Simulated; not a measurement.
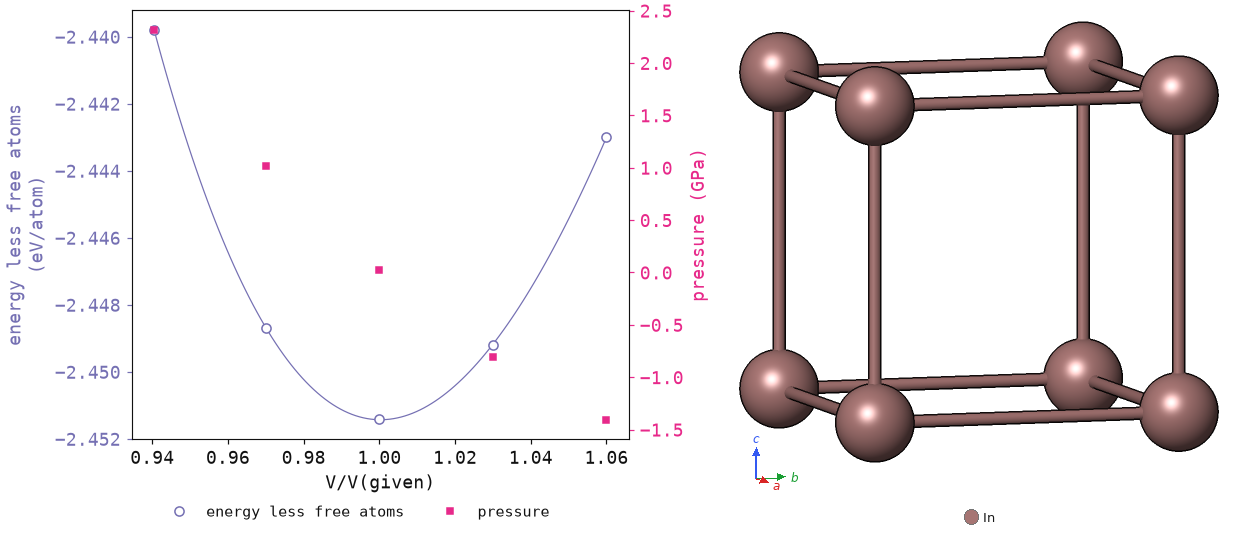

The figure shows the energy less free atoms and pressure against V/V(given) for In, space group Pm-3m (No. 221). The conventional cell is drawn beside the plot.

Cell as given: a = 3.087 Å, b = 3.087 Å, c = 3.087 Å, α = 90.00°, β = 90.00°, γ = 90.00°; 1 atom.

How it was computed, with an electronic-structure code: periodic Kohn-Sham DFT of a crystal at fixed atoms, scaled to the stated factor times the given cell; pressure positive in compression, energy less spherical unpolarised free atoms. Level: PBE.

```json
{"setting": "method", "value": "all-electron LAPW"}
{"setting": "relativity", "value": "scalar"}
{"setting": "k mesh", "value": "12×12×12"}
{"setting": "occupations", "value": "Fermi–Dirac"}
{"setting": "smearing width", "value": "0.03 eV"}
{"setting": "basis error target", "value": "0.25 (meV/atom)"}
{"setting": "nucleus", "value": "Gaussian"}
```

V(given) is 29.41 Å³/atom.

Q: Give the fitted equation-of-state parameters.

A: A third-order Birch–Murnaghan fit gives V0 = 29.42 Å³/atom, B0 = 30.1 GPa.

Q: Read off the course of the pressure.

A: It falls from 2.315 GPa at V/V(given) 0.941 to −1.406 GPa at 1.060, and changes sign near 1.001.

Time and hardware: 5 timed runs behind this took 7.3 to 9.6 s of wall time each (median 7.7 s), on one thread (processor not recorded). The program was a development build.
